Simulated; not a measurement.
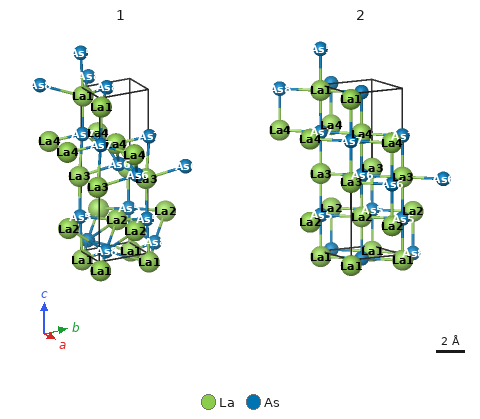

Two geometries of a crystal of LaAs (built on the 4H polytype type), drawn at one scale. One is the start of a relaxation, the other its converged end. A ball-and-stick model of the cell of the calculation, seen slightly off an axis.

Level of theory: DFT, PBEsol, plane waves, PAW. Settings: plane-wave cutoff 420 eV; k-point mesh 6 × 6 × 2; occupations fermi dirac; smearing width 0.05 eV; no spin polarisation; cell and atoms relaxed; force threshold 0.01 eV/Å; at most 120 steps.

Question: Which one is relaxed?

Answer: Structure 2 is the relaxed one. Case: shaken. Over 15 accepted moves (17 points after the start) the energy falls by 4.475 eV per cell of the calculation. Largest force component: 3.9 eV/Å at the start, 0.0018 eV/Å at the end. The pressure goes from 1.58 to −0.01 GPa. At 2 points the geometry stayed and the basis and grid were re-selected for the new cell (energy shift of 62.6 meV per cell of the calculation at most each time). As8 moves most relative to the cell: 1.28 Å along [−2 3 −1]. By element the largest moves are As 1.28 Å, La 0.98 Å. The drawn cell changes as follows: a 4.940 → 4.322 Å (−12.5 %), b 5.000 → 4.322 Å (−13.6 %), c 12.048 → 12.212 Å (+1.4 %), β 89.1° → 90.0°, γ 119.8° → 90.0°; the volume changes by −11.6 %. Near-neighbour distances that change, for instance: La1–As8 5.911 → 3.057 Å, La3–As6 5.790 → 3.057 Å, La2–As5 5.719 → 3.057 Å, La4–As7 5.409 → 3.057 Å. New near contacts form: La1–As8 (5.91 → 3.06 Å), La2–As5 (5.72 → 3.06 Å), La2–As6 (4.09 → 3.05 Å), La3–As6 (5.79 → 3.06 Å). Near contacts open: La2–As8 (3.45 → 5.29 Å), La2–As8 (3.62 → 5.29 Å), La4–As6 (3.38 → 5.29 Å). Bond angles that change, for instance: As8–La1–As8 107.6° → 180.0°, La1–As8–La1 107.6° → 180.0°, La1–As8–La2 161.9° → 90.0°. The space group (tolerance 0.01 Å) goes from P1 (No. 1) to Fm-3m (No. 225).

Cost: the PBEsol relaxation behind this (8 atoms in its input) took 6 min of wall time on 4 threads of Intel Xeon at 2.7 GHz, with a peak memory of 0.99 GiB. Command: `dft run input.yaml --threads 4 --pin off --max-ram 4608MiB --backend cpu --events-out ev --progress --plain --runs-dir out`. The host was shared, and the program was a development build.
